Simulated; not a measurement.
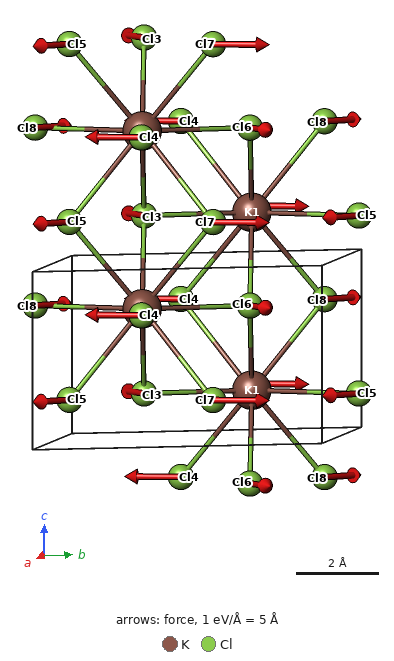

Starting geometry of a crystal of KCl3 (a generated structure, set up in P6_3/m) with the computed forces as red arrows. Style: ball-and-stick. Shown: the cell of the calculation, reduced to other axes, repeated 1 × 1 × 2 with one cell outlined, from a free direction. Lengths and directions refer to the drawn axes.

These are results of DFT, PAW plane waves, PBE, not measurements.

Input
```yaml
crystal:
  lattice:
    - [3.860416, 6.686436, 0.0]
    - [-3.860416, 6.686436, 0.0]
    - [0.0, 0.0, 4.381661]
  atoms:
    - { symbol: K, position: [0.3333, 0.3334, 0.25] }
    - { symbol: K, position: [0.6666, 0.6667, 0.75] }
    - { symbol: Cl, position: [0.3882, 0.9136, 0.25] }
    - { symbol: Cl, position: [0.0864, 0.3018, 0.75] }
    - { symbol: Cl, position: [0.6982, 0.3882, 0.25] }
    - { symbol: Cl, position: [0.6118, 0.0864, 0.75] }
    - { symbol: Cl, position: [0.9136, 0.6982, 0.25] }
    - { symbol: Cl, position: [0.3018, 0.6118, 0.75] }
  symmetry: { tolerance: 0.0003 }
kpoints:
  mp_grid: { grid: [3, 3, 4], shift: [0, 0, 0] }
magnetization:
  spin_polarized: false
scf:
  occupations: { method: fermi_dirac, width: 0.0359 }
hamiltonian:
  pseudopotentials: { kind: paw }
  xc: pbe
basis:
  ecutwfc: 420
  ecutrho_ratio: 9
output:
  forces: true
  stress: true
  eigenvalues: true
relax:
  max_steps: 40
  cell: {}
  f_tol: 0.05
  max_displacement: 0.05
```

Command:
```bash
dft run input.yaml --threads 1 --pin off --max-ram 2560MiB --backend cpu --events-out ev --progress --plain --runs-dir out
```

### What follows when this structure is relaxed?

It isn't relaxed: the largest force vector, on Cl atoms, is 0.29 eV/Å. The final displacements follow the starting forces only in part (cosine between the two patterns 0.82). The largest moves relative to the cell, 0.68 Å, are those of Cl3, Cl4, Cl5, Cl6, Cl7 and Cl8. Cl3 goes along [−1 −1 0]. K stays in place. The volume changes by −2.6 %, with a = b 7.721 → 7.644 Å (−1.0 %), c 4.382 → 4.353 Å (−0.7 %). Some distances before and after: K1–Cl3 3.051 → 3.372 Å, K1–Cl4 2.993 → 3.281 Å. Bond angles that change, for instance: K1–Cl3–K2 110.5° → 95.4°, K2–Cl3–K2 94.1° → 83.1°. The space group stays P6_3/m (No. 176). The energy falls by 1.191 eV per cell of the calculation in 16 accepted moves (17 points after the start). The largest force component goes from 0.28 to 0.0076 eV/Å. Pressure: 2.19 GPa at the start and 0.03 GPa at the end. The SCF was repeated once at an unchanged geometry on a basis and grid sized afresh for the cell, which shifted the energy by less than 0.05 meV per cell of the calculation at most. The run took 35 s on 1 thread of AMD EPYC 9R45 96-Core Processor (Zen 5), on a shared host, peak memory 0.71 GiB.
